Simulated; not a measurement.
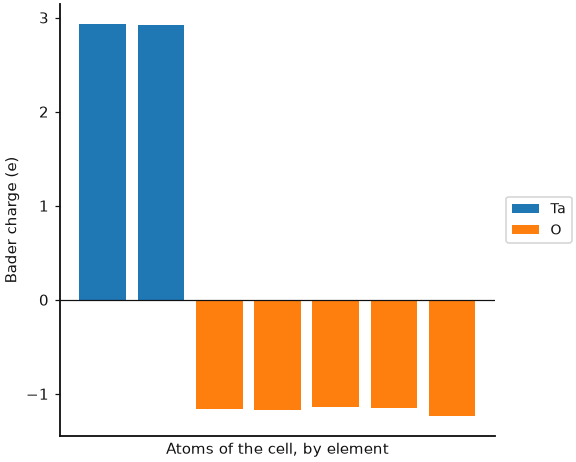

Bader charges of the atoms (positive: electrons lost).

Calculation on Ta2O5, space group P1 (No. 1), 7 atoms in the cell, a distorted cell.

DFT with r2SCAN, PAW plane waves, no spin polarisation, 5×5×3 k mesh, 500 eV cutoff.

**Which way does charge flow, and how much?**

The Bader charges are Ta +2.93 e and O from −1.24 to −1.14 e. Electrons move from Ta to O, 5.9 e a cell.

The atoms aren't at rest in this cell (largest force 7.9 eV/Å), so the relaxed material can differ. Spin-orbit coupling is left out, which matters for Ta.

Run time: the run behind this (7 atoms in its input) took 93 s of wall time on 2 threads (processor not recorded). The program was a development build.
